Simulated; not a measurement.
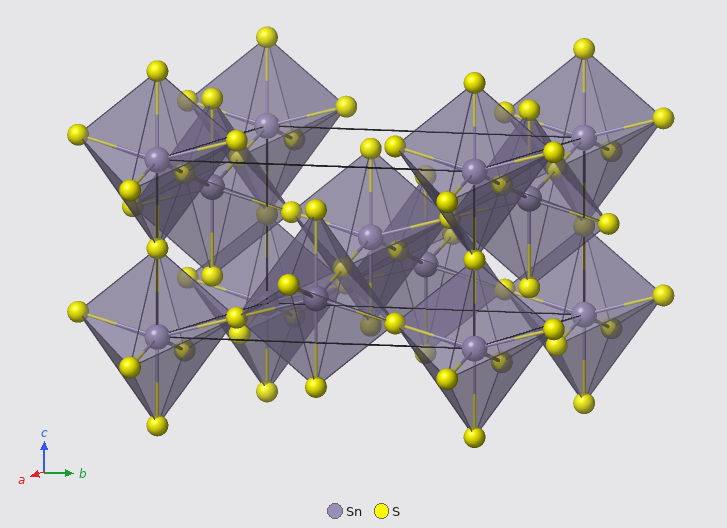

Structure drawing (polyhedral), viewed slightly off an axis. One conventional unit cell is outlined, and atoms on its boundary appear in each equivalent place. Some neighbours outside the box are added. Cell: a = 9.80 Å, b = 9.80 Å, c = 5.20 Å, α = 90.00°, β = 90.00°, γ = 90.00°.

The initial geometry was a structure type filled with these elements by a generator (whether the compound takes this form wasn't checked). Earlier steps of the study may have refined or changed the cell and positions. It was run through an electronic-structure code as a DFT input.

Question: Notes on the structure:

Answer: Its composition is SnS3. It belongs to space group I4_1/amd (No. 141) and has a body-centred tetragonal lattice. One cell contains 4 Sn, 12 S, 16 atoms in all. The coordination shell of Sn holds six S at about 2.5 to 2.6 Å. The coordination shell of S holds two Sn in a linear arrangement at about 2.5 to 2.6 Å. The bonds build a three-dimensional framework.

Computed with DFT PBE, scalar-relativistic, plane waves, PAW. Settings: plane waves up to 420 eV, k-points about 0.17 Å⁻¹ apart, Gaussian smearing of 0.1 eV, no spin polarisation.

Question: What does the calculation say: metal or gapped?

Answer: No gap: in this calculation bands cross the Fermi level.

Question: State the Bader charges by element.

Answer: Sn +1.49 e; S -0.54 to -0.41 e.

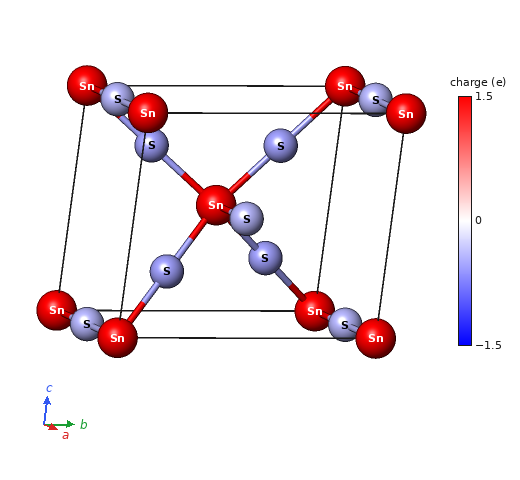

The atoms coloured by those charges. The run's cell of 8 atoms is drawn in a reduced setting, so axes and origin can differ from the first picture.

Question: Are forces and stress small enough to call this relaxed?

Answer: Yes. All forces vanish to within 0.01 eV/Å. The pressure is 0.0 GPa, close to zero.

The PBE single point behind this (8 atoms in its input) took 3.6 min of wall time on one thread of Arm Neoverse V1, with a peak memory of 1.1 GiB. Launch command: `dft run input.yaml --threads 1 --pin off --max-ram 2560MiB --backend cpu --events-out ev --progress --plain --runs-dir out`. The host was shared, so the time is rough. The program was a development build.
